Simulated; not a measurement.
System: AlGaAs2.

Input

```
crystal:
  lattice:
    - [4.056685, 2.342146, -6.621451]
    - [-7.8e-05, -4.685557, -6.621954]
    - [-4.057889, 2.342751, -6.621983]
  atoms:
    - { symbol: Al, position: [0.9985419891, 0.5001717793, 0.5000236936] }
    - { symbol: Ga, position: [0.4993584715, 0.4989486197, 0.9995935805] }
    - { symbol: Ga, position: [0.4997824716, 0.9992209248, 0.499305089] }
    - { symbol: Al, position: [0.998604075, 0.0004000071, 0.9998433798] }
    - { symbol: Ga, position: [0.4999286948, 0.9991018846, 0.9991100934] }
    - { symbol: Al, position: [0.9985147941, 0.9998966484, 0.5000918081] }
    - { symbol: Al, position: [0.9985386183, 0.5001065759, 0.9998635721] }
    - { symbol: Ga, position: [0.5002727007, 0.4994003833, 0.4989798825] }
    - { symbol: As, position: [0.8761759299, 0.3742702222, 0.3742049641] }
    - { symbol: As, position: [0.3733152179, 0.3747739675, 0.8746918501] }
    - { symbol: As, position: [0.3733377155, 0.8749893946, 0.3747888772] }
    - { symbol: As, position: [0.8758944315, 0.8744297395, 0.8743748567] }
    - { symbol: As, position: [0.3733320018, 0.8746868351, 0.87494588] }
    - { symbol: As, position: [0.875772228, 0.8744945469, 0.374198397] }
    - { symbol: As, position: [0.8754325637, 0.3746634898, 0.8743412423] }
    - { symbol: As, position: [0.3733223077, 0.3748863831, 0.375182149] }
basis:
  ecutwfc: 420
kpoints:
  mp_grid: { grid: [4, 4, 4] }
hamiltonian:
  xc: pbe
scf:
  occupations: { method: gaussian, width: 0.02 }
  n_extra_bands: 8
output:
  forces: true
  stress: true
  eigenvalues: true
  populations: true
  dos:
    method: { smearing: { sigma: 0.1, scheme: gaussian } }
    projected: true
    de: 0.02
  write_density: true
  write_potential: true
  elf: true
  volumetric_format: npy
```

Launched as:

```sh
dft run input.yaml --threads 4 --pin off --max-ram 9216MiB --backend cpu --events-out ev --progress --plain --runs-dir out
```

Space group Cm (the run itself found P1); a generated structure, not necessarily the stable one.

Computed with DFT PBE, scalar-relativistic, plane waves, PAW.

Predict the valence pseudo-density and electron localisation function between the atoms.

Al–As (2.48 Å): ρ is about 0.46 e/Å³ halfway; the ELF peaks at about 0.95 between the atoms; a covalent bond.
Ga–As (2.48 Å): the density is about 0.47 e/Å³ at the midpoint; the ELF peaks at about 0.80 between the atoms (a covalent bond).

Does the calculation make it a metal, or give it a gap?

It is gapped, with a Kohn–Sham gap of 0.68 eV at the computed k-points (the band edges may lie off the mesh, which would make the gap smaller).

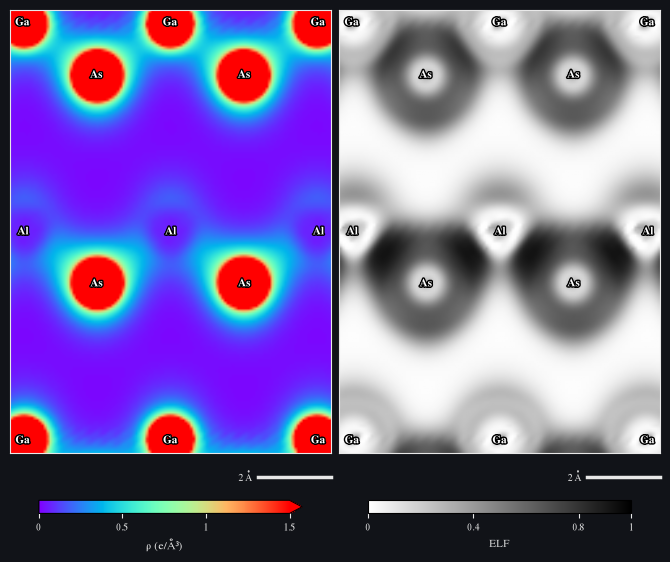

Computed valence pseudo-density and electron localisation function on the (101̄) plane of the calculation cell, in this order. 

The density is the valence pseudo-density of a PAW calculation; it isn't the true density close to the nuclei.

The PBE single point behind this (16 atoms in its input) needed 78 s of wall time on 4 threads of Intel Xeon at 2.5 GHz (Skylake/Cascade Lake), with a peak memory of 1.8 GiB. The host was shared, and the program was a development build.
